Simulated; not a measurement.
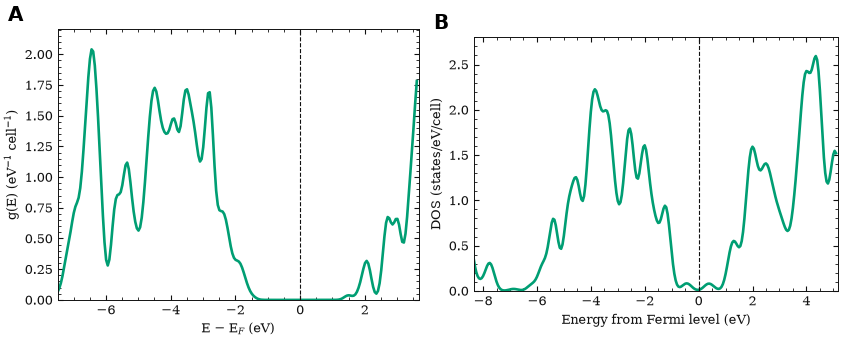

Two computed total densities of states (energies from the Fermi level, put mid-gap where there is a gap; curves built from the levels of the k mesh are broadened by Gaussians of 0.3 to 0.4 eV).

Match each plot to its system.
1. PbS, space group R-3m (No. 166), 2 atoms in the cell, rocksalt type, epitaxial (111) strain −1.0%; HSE06, the program
2. BeSe, space group F-43m, 2 atoms in the cell, zincblende type; r2SCAN+SOC, the program

Answer. A is 2 (BeSe: gap 3.0 eV, 2 atoms in the cell); B is 1 (PbS: gap 0.7 eV, 2 atoms in the cell).

Of two timed runs behind this (inputs of 2 atoms), the shorter took 2.5 s of wall time and the longer 32 s, on one NVIDIA H100 GPU, with 2 threads of AMD EPYC 7R13 (Zen 3). The hosts were shared, and the program was a development build.
